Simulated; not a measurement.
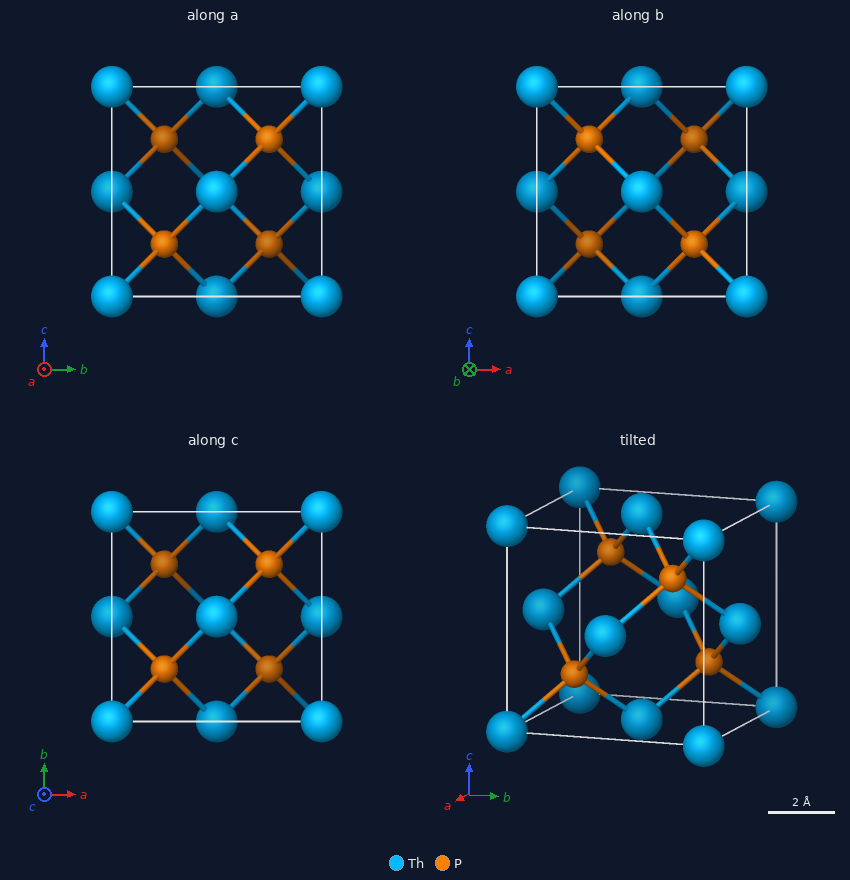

The structure above is drawn in ball-and-stick style and viewed along the a axis, along the b axis, along the c axis and slightly off an axis. Lines trace the edges of the conventional unit cell.

Lattice parameters: a = 6.4397 Å, b = 6.4397 Å, c = 6.4397 Å, α = 90.000°, β = 90.000°, γ = 90.000°.

### Express the structure as a CIF in P1 with every atom of the cell.

```cif
data_structure
_symmetry_space_group_name_H-M 'P 1'
_symmetry_Int_Tables_number 1
_cell_length_a 6.4397
_cell_length_b 6.4397
_cell_length_c 6.4397
_cell_angle_alpha 90.000
_cell_angle_beta 90.000
_cell_angle_gamma 90.000
_cell_volume 267.05
loop_
_atom_site_label
_atom_site_type_symbol
_atom_site_fract_x
_atom_site_fract_y
_atom_site_fract_z
_atom_site_occupancy
Th1 Th 0.0000 0.0000 0.0000 1
P1 P 0.2500 0.2500 0.7500 1
Th2 Th 0.0000 0.5000 0.5000 1
P2 P 0.2500 0.7500 0.2500 1
Th3 Th 0.5000 0.0000 0.5000 1
P3 P 0.7500 0.2500 0.2500 1
Th4 Th 0.5000 0.5000 0.0000 1
P4 P 0.7500 0.7500 0.7500 1
```

Origin of the cell: a structure type filled with these elements by a generator (whether the compound takes this form wasn't checked). Earlier steps of the study may have refined or changed the cell and positions. It was run through an electronic-structure code as a DFT input.

Time and hardware: the PBE single point with spin-orbit coupling behind this (2 atoms in its input) needed 15 s of wall time on 2 threads of Arm Neoverse V1, with a peak memory of 0.57 GiB. Command: `dft run input.yaml --threads 2 --pin off --max-ram 5632MiB --backend cpu --events-out ev --progress --plain --runs-dir out`. The host was shared, so the time is rough. The program was a development build.
